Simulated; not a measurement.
**Ge: density, localisation and related maps**

Input file:

```
crystal:
  lattice:
    - [4.09041, 0.0, 0.0]
    - [-2.0452, 3.5424, 0.0]
    - [0.0, 0.0, 3.32658]
  atoms:
    - { symbol: Ge, position: [0.66667, 0.33333, 0.14086] }
    - { symbol: Ge, position: [0.33333, 0.66667, 0.85914] }
hamiltonian:
  xc: pbe0
  pseudopotentials: { kind: paw }
kpoints:
  mp_grid: { grid: [4, 4, 4] }
scf:
  occupations: { method: fermi_dirac, width: 0.05 }
output:
  forces: true
  stress: true
  eigenvalues: true
  write_density: true
  write_potential: true
  elf: true
  volumetric_format: npy
```

Below, planes, directions and counts refer to the conventional cell (a = 4.09 Å, b = 4.09 Å, c = 3.33 Å, α = 90.00°, β = 90.00°, γ = 120.00°).

Space group P-3m1; a generated structure, not necessarily the stable one; not relaxed (largest force 0.5 eV/Å); computed pressure about −3 GPa in this cell.

Method: Kohn-Sham DFT of a periodic cell, PBE0, built-in PAW.

Core electrons are frozen (PAW), and the valence fields are smoothed inside the atomic spheres.

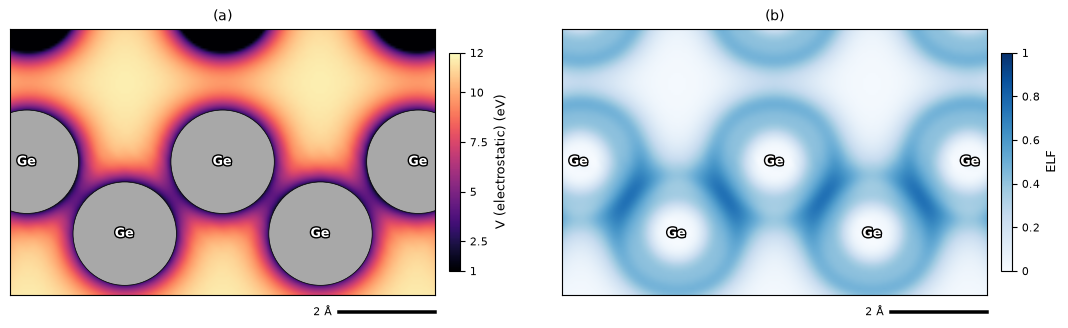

Figure 1. (a) electrostatic potential (local pseudopotential plus Hartree) felt by an electron; (b) electron localisation function on the (011) plane of the conventional cell. Grey discs cover the atomic cores in the potential map.

### Interpret the plot.

Atoms in the plane: Ge.
Ge–Ge (2.54 Å): the ELF peaks at about 0.75 between the atoms.
Outside the cores the potential energy rises away from the atoms and is highest about 2.6 Å from the nearest atoms; its zero is arbitrary.

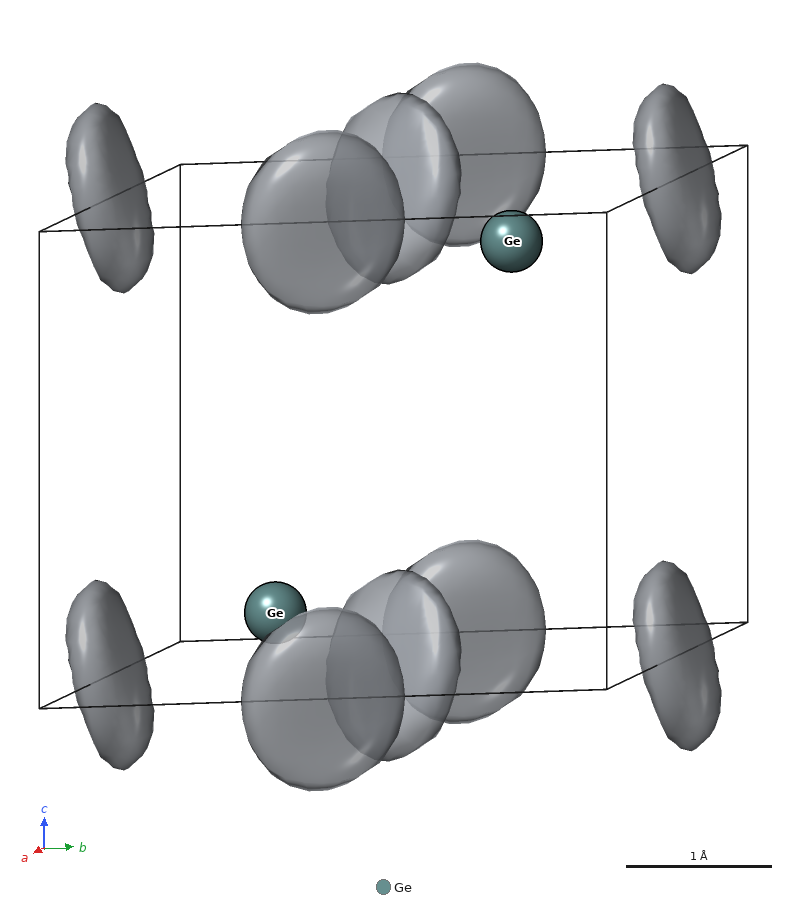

Figure 2. Isosurface of the ELF at 0.65 (grey), seen slightly off an axis. Only the valence region is drawn (cores and ρ < 0.01 e/Å³ removed).

### Where are the electrons localised?

At this value the surface marks out three regions between bonded Ge–Ge atoms, counted in one cell of 2 atoms. Any copies at cell faces, edges or corners count once.

### Does the calculation give a band gap?

It has no gap at the Fermi level at this level of theory.

Timing: the PBE0 single point behind this (2 atoms in its input) took 6.6 s of wall time on one NVIDIA H100 GPU, with 2 threads of AMD EPYC 7R13 (Zen 3). The host was shared, and the program was a development build.
